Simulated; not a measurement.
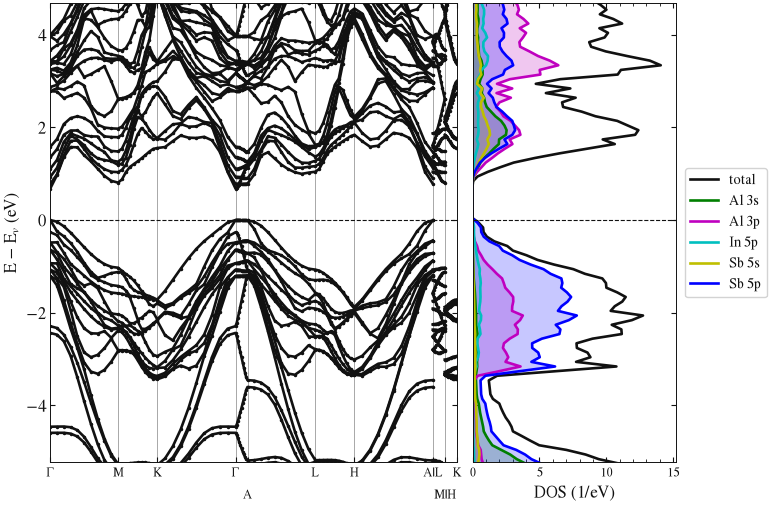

Band structure and density of states. Energies are counted from the top of the valence band. The partial curves are projected on Löwdin-orthogonalised atomic shells.

Question: What lattice type does the k path imply?

Answer: A hexagonal (primitive) lattice: the path Γ–M–K–Γ–A–L–H–A|L–M|H–K runs through the special points of its Brillouin zone.

Input of the run:

```
crystal:
  lattice:
    - [4.4495134353, 0.0, 0.0]
    - [-2.2247567176, 3.8533916694, 0.0]
    - [0.0, 0.0, 21.7912279]
  atoms:
    - { symbol: Al, position: [0.0, 0.0, 0.997356] }
    - { symbol: Al, position: [0.3333333333, 0.6666666667, 0.833425] }
    - { symbol: Al, position: [0.6666666667, 0.3333333333, 0.66947] }
    - { symbol: Al, position: [0.0, 0.0, 0.505633] }
    - { symbol: Al, position: [0.6666666667, 0.3333333333, 0.161452] }
    - { symbol: In, position: [0.3333333333, 0.6666666667, 0.332322] }
    - { symbol: Sb, position: [0.0, 0.0, 0.873601] }
    - { symbol: Sb, position: [0.3333333333, 0.6666666667, 0.709678] }
    - { symbol: Sb, position: [0.6666666667, 0.3333333333, 0.545672] }
    - { symbol: Sb, position: [0.0, 0.0, 0.382592] }
    - { symbol: Sb, position: [0.3333333333, 0.6666666667, 0.20122] }
    - { symbol: Sb, position: [0.6666666667, 0.3333333333, 0.03758] }
basis:
  ecutwfc: 420
kpoints:
  mp_grid: { grid: [6, 6, 2] }
  band_path:
    path:
      - [[0.0, 0.0, 0.0], [0.5, 0.0, 0.0], [0.33333333, 0.33333333, 0.0], [0.0, 0.0, 0.0], [0.0, 0.0, 0.5], [0.5, 0.0, 0.5], [0.33333333, 0.33333333, 0.5], [0.0, 0.0, 0.5]]
      - [[0.5, 0.0, 0.5], [0.5, 0.0, 0.0]]
      - [[0.33333333, 0.33333333, 0.5], [0.33333333, 0.33333333, 0.0]]
    npoints: 10
hamiltonian:
  xc: pbe
scf:
  occupations: { method: gaussian, width: 0.02 }
  n_extra_bands: 30
output:
  forces: true
  stress: true
  eigenvalues: true
  populations: true
  dos: { projected: true, de: 0.02, nscf_kmesh: { grid: [9, 9, 3] } }
  bader: false
  write_density: true
  write_potential: true
  elf: true
  volumetric_format: npy
```

Command:
```bash
dft run input.yaml --threads 4 --pin off --max-ram 8192MiB --backend cpu --events-out ev --progress --plain --runs-dir out
```

Question: Is there a gap? Give its size, its kind and where the band edges lie.

Answer: A semiconductor. The gap along this path is 0.68 eV and direct: both edges lie at Γ.

Question: Which states form the band edges?

Answer: By projected weight, the top eV of the valence band is Sb 5p (75 %) and Al 3p (15 %); the bottom eV of the conduction band is Al 3p (30 %), Sb 5p (25 %), Al 3s (20 %) and Sb 5s (15 %).

Question: What are the direct gaps at K, L and M?

Answer: The direct gaps are 3.27 eV at K, 2.11 eV at L and 1.84 eV at M.

Question: How many bands meet at the valence-band top?

Answer: Two bands meet at the valence-band top at Γ: it is doubly degenerate (spin aside).

The structure is an invented one, so it need not be a known or stable phase. Spin-orbit coupling is left out, which matters for Sb.

Cost: the PBE single point behind this (12 atoms in its input) took 1.9 min (wall time) on 4 threads of Arm Neoverse V1, with a peak memory of 2.1 GiB. The host was shared, so the time is rough. The program was a development build.
